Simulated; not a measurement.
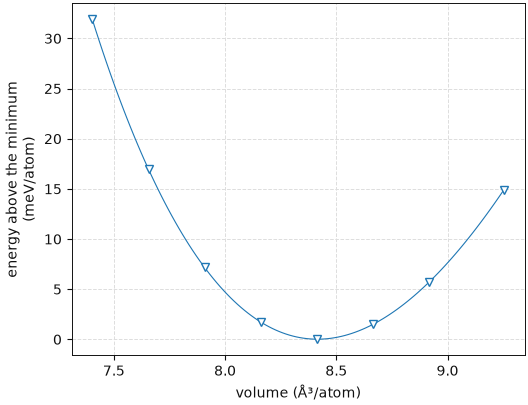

The picture above shows the energy above the minimum against volume for LiF, space group Fm-3m (No. 225) (cell built by us, not taken from a database).

Starting cell:
```xyz
2
Lattice="0.0000 2.0338 2.0338 2.0338 0.0000 2.0338 2.0338 2.0338 0.0000" Properties=species:S:1:pos:R:3 pbc="T T T"
Li    2.0338    2.0338    2.0338
F     0.0000    0.0000    0.0000
```

Computed with an electronic-structure code: third-order Birch-Murnaghan fit to density functional energies at scaled volumes of the given relaxed cell, shape and atoms relaxed at each volume (as far as symmetry leaves them free); energies count from the fitted minimum; plane waves with PAW datasets, Γ-centred k mesh. Level: PBE, no spin polarisation.

```csv
setting,value
wave cutoff,420 eV
k mesh,10×10×10
occupations,Gaussian
smearing width,0.02 eV
```

From this curve and the settings, what does the calculation give for the pressure and gap on the k mesh at the same points?

The pressure falls from 11.22 GPa at volume 7.403 Å³/atom to −5.25 GPa at 9.254 Å³/atom, and changes sign near 8.42 Å³/atom. The gap on the k mesh stays open and runs from 10.019 eV at volume 7.403 Å³/atom to 8.063 eV at 9.254 Å³/atom.

```
volume (Å³/atom)  pressure (GPa)  gap on the k mesh (eV)
           7.403           11.22                  10.019
           7.656            7.73                   9.689
           7.908            4.75                   9.384
           8.161            2.20                   9.098
           8.413            0.02                   8.832
           8.665           -1.86                   8.584
           8.918           -3.46                   8.351
           9.254           -5.25                   8.063
```

Wall times with 2 atoms in the input, where recorded: PBE single point (7 runs), 0.51 to 0.67 s each; PBE cell relaxation, 2.1 s. They ran on one thread of Arm Neoverse V2. Launch command: `dft run input.yaml --threads 1 --pin off --max-ram 2560MiB --backend cpu --events-out ev --progress --plain --runs-dir out`. This isn't a like-for-like benchmark. The hosts were shared, so the times are rough. The program was a development build.
